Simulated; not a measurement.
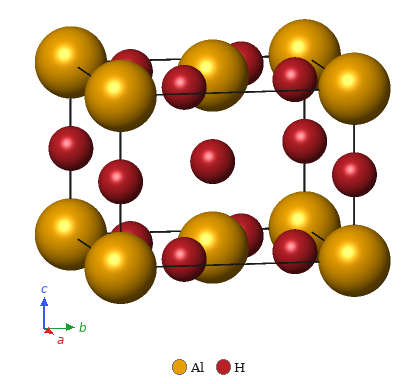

Shown here is a spheres-only view of the crystal, taken slightly off an axis. The edges of the simulation cell are marked.

Input deck:
```yaml
crystal:
  lattice:
    - [4.7174199544, 0.0, 0.0]
    - [0.0, 4.7174199544, 0.0]
    - [0.0, 0.0, 3.4297911917]
  atoms:
    - { symbol: Al, position: [0.5, 0.5, 0.0] }
    - { symbol: Al, position: [0.0, 0.0, 0.0] }
    - { symbol: H, position: [0.8117695608, 0.3117695608, 0.0] }
    - { symbol: H, position: [0.6882304392, 0.8117695608, 0.0] }
    - { symbol: H, position: [0.5, 0.5, 0.5] }
    - { symbol: H, position: [0.1882304392, 0.6882304392, 0.0] }
    - { symbol: H, position: [0.3117695608, 0.1882304392, 0.0] }
    - { symbol: H, position: [0.0, 0.0, 0.5] }
basis:
  ecutwfc: 420
kpoints:
  mp_grid: { grid: [6, 6, 8] }
  band_path:
    path:
      - [[0.0, 0.0, 0.0], [0.0, 0.5, 0.0], [0.5, 0.5, 0.0], [0.0, 0.0, 0.0], [0.0, 0.0, 0.5], [0.0, 0.5, 0.5], [0.5, 0.5, 0.5], [0.0, 0.0, 0.5]]
      - [[0.0, 0.5, 0.0], [0.0, 0.5, 0.5]]
      - [[0.5, 0.5, 0.0], [0.5, 0.5, 0.5]]
    npoints: 14
hamiltonian:
  xc: pbesol
scf:
  occupations: { method: gaussian, width: 0.02 }
  n_extra_bands: 20
output:
  forces: true
  stress: true
  eigenvalues: true
  populations: true
  dos: { projected: true, de: 0.02, nscf_kmesh: { grid: [9, 9, 12] } }
  bader: true
  write_density: true
  write_potential: true
  elf: true
  volumetric_format: npy
```
Run as:
```sh
dft run input.yaml --threads 1 --pin off --max-ram 2048MiB --backend cpu --events-out ev --progress --plain --runs-dir out
```

Run with DFT PBEsol, scalar-relativistic, plane waves, PAW and these settings: an energy cutoff of 420 eV, the zone sampled with 6×6×8 points, Gaussian smearing of 0.02 eV, no spin polarisation.

What are the atomic charges by Bader's partition?

Answer. Al +2.27 e; H -0.76 e.

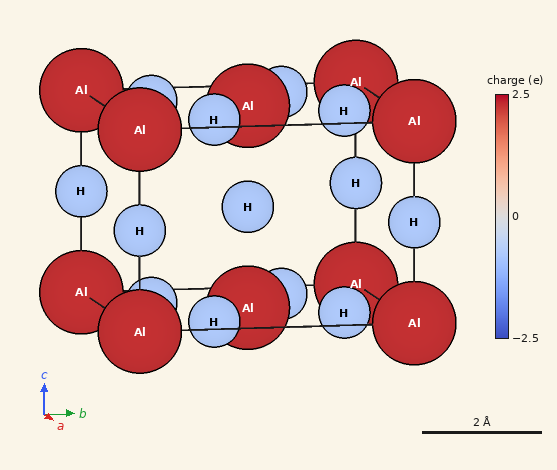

The atoms coloured by those charges.

Its origin is a structure type filled with these elements by a generator (whether the compound takes this form wasn't checked). Earlier steps of the study may have refined or changed the cell and positions. It was run through an electronic-structure code as a DFT input.

Run time: the PBEsol single point behind this (8 atoms in its input) needed 75 s (wall time) on one thread of Arm Neoverse V1, with a peak memory of 0.37 GiB. The host was shared, so the time is rough. The program was a development build.
